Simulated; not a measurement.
System: wurtzite LiF, space group P6_3mc (No. 186), 4 atoms in the cell, relaxed with r2SCAN; unstrained, a = 3.081 Å, c = 4.785 Å (hexagonal axes). The cell is strained along z with the other two lengths held, and the atoms are relaxed again with r2SCAN. Points keep the names and reduced coordinates of the unstrained primitive cell. Computed with an electronic-structure code: PBE, built-in PAW set, no spin polarisation, no spin-orbit coupling, 12×12×6 k mesh, 420 eV cutoff, Fermi-Dirac smearing of 0.02 eV.

At 0 % the lowest conduction levels at the points plotted lie 7.85 eV (Γ), 9.57 eV (A), 11.25 eV (L) and 11.28 eV (M) above the valence top at Γ.

How does each level move from 0 % to +4.46 %?

Answer. Γ falls by 0.13 eV, A falls by 0.25 eV, L falls by 0.09 eV and M falls by 0.04 eV. Straight lines through the points have slopes of −30 at Γ, −55 at A, −20 at L and −9 at M (meV for each 1 % of strain). The lowest is the one at Γ, over the whole range, so among these points the gap stays direct.

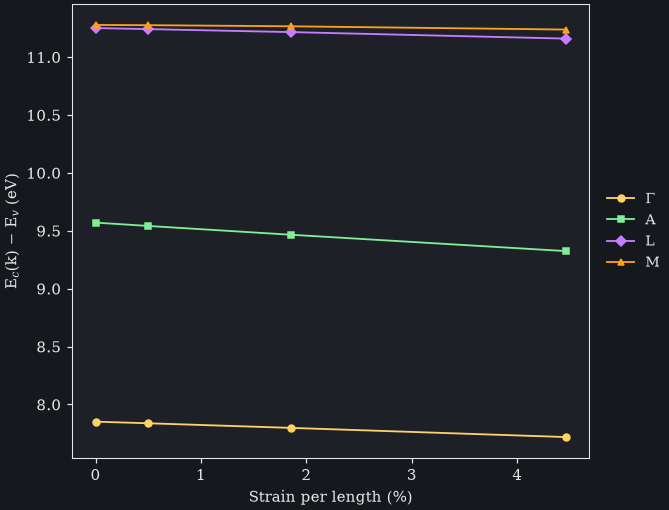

Lowest conduction level at each named k point, counted from the valence-band top at Γ. The names follow the standardised cell of this lattice; in reduced coordinates of the cell that was run, A is (0, 0, 0.5), L is (0.5, 0, 0.5) and M is (0.5, 0, 0).

| strain | Γ (eV) | A (eV) | L (eV) | M (eV) |
| --- | --- | --- | --- | --- |
| 0 % | 7.85 | 9.57 | 11.25 | 11.28 |
| +0.5 % | 7.84 | 9.54 | 11.24 | 11.28 |
| +1.85 % | 7.80 | 9.47 | 11.22 | 11.27 |
| +4.46 % | 7.72 | 9.32 | 11.16 | 11.24 |

LDA, GGA and most meta-GGA functionals understate gaps. The usual form of LiF is rocksalt.

Time and hardware: 4 timed runs behind this (PBE single point; inputs of 4 atoms) took 1.2 to 8.8 s of wall time each, on 2 to 4 threads (processor not recorded). Launch command of the longest: `dft run input.yaml --threads 2 --pin off --max-ram 2211MiB --backend cpu --events-out ev --progress --plain --runs-dir out`. The program was a development build.
